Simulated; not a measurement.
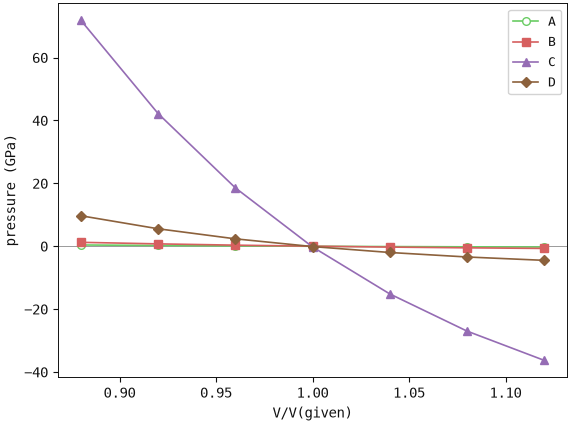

The plot gives the computed pressure against V/V(given), with one curve for each element, for Cd, Na, Os and Rb (all in space group Fm-3m (No. 225)). The labels are replaced by letters.

Method: plane-wave DFT, scalar-relativistic PAW made under PBE with cores redone for the functional, no dispersion; the given relaxed cell is scaled uniformly, energy at zero smearing counts from the unscaled cell, pressure at the given Fermi-Dirac smearing is positive in compression. Level: r2SCAN, no spin polarisation.

```json
{"setting": "wave cutoff", "value": "500 eV"}
{"setting": "smearing width", "value": "0.1 eV"}
```

Q: Which letter stands for which compound?

A: A: Rb; B: Na; C: Os; D: Cd.

Cost: 28 timed runs behind this (r2SCAN equation of state) needed 3.7 to 11 s of wall time each (median 6.9 s), on one thread of Intel Xeon Platinum 8259CL (Skylake/Cascade Lake). The hosts were shared, so the times are rough. The program was a development build.
